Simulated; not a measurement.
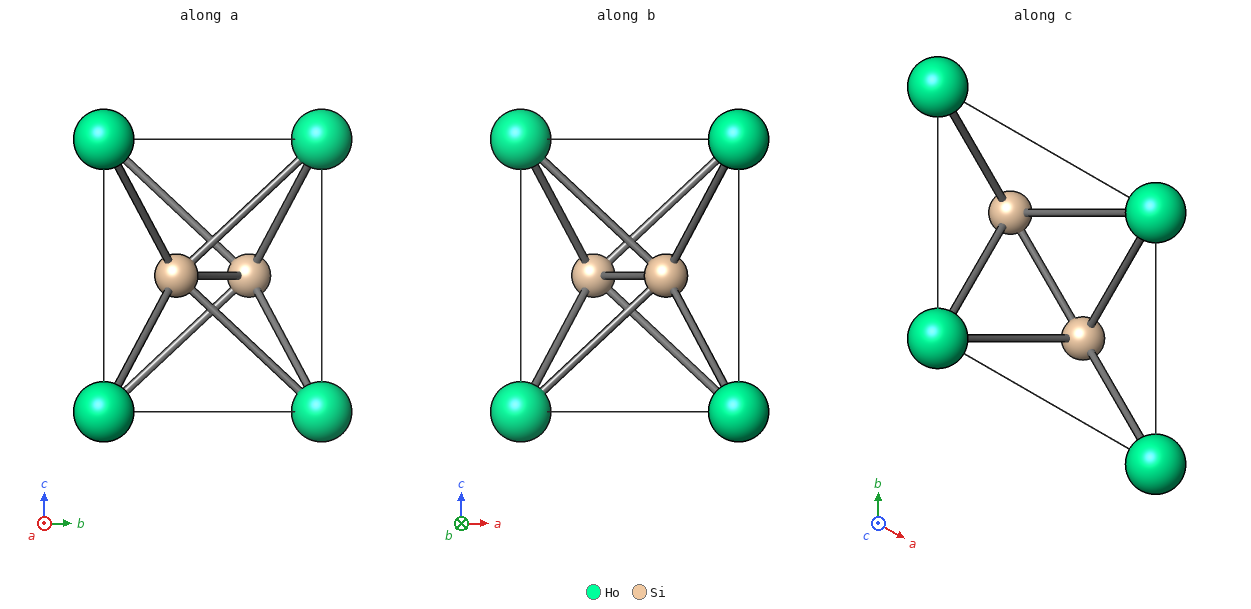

The image is a ball-and-stick drawing of a crystal, viewed along the a axis, along the b axis and along the c axis. One conventional unit cell is framed, with atoms on its boundary repeated.

The box has a = 3.808 Å, b = 3.808 Å, c = 4.124 Å, α = 90.00°, β = 90.00°, γ = 120.00°.

Pairs joined by sticks: Ho–Si up to 3.80 Å, Si–Si up to 2.58 Å (cut-off distances).

The composition is HoSi$_{2}$.

What space-group symmetry does the structure have?

Answer. P6/mmm (No. 191), with Ho on 1a and Si on 2d.

To which structure type does it belong?

Answer. AlB₂ type.

What kind of network do the bonds form?

Answer. The bonds build a three-dimensional framework.

The model was built from a structure type known for this compound. Earlier steps of the study, as a rule a relaxation of our own, may have changed the cell and positions, so they can lie some per cent off the listed ones. It was run through an electronic-structure code as a DFT input.

At this level of theory the run's own cell isn't at rest (compressed, at 13 GPa), so its distances can differ from those at equilibrium, the more so the softer the solid.

The run behind this (3 atoms in its input, 2 SCF iterations) needed 16 min of wall time on 4 threads of Intel Xeon Platinum 8259CL (Skylake/Cascade Lake), with a peak memory of 1.6 GiB. The host was shared with other jobs. The program was a development build.
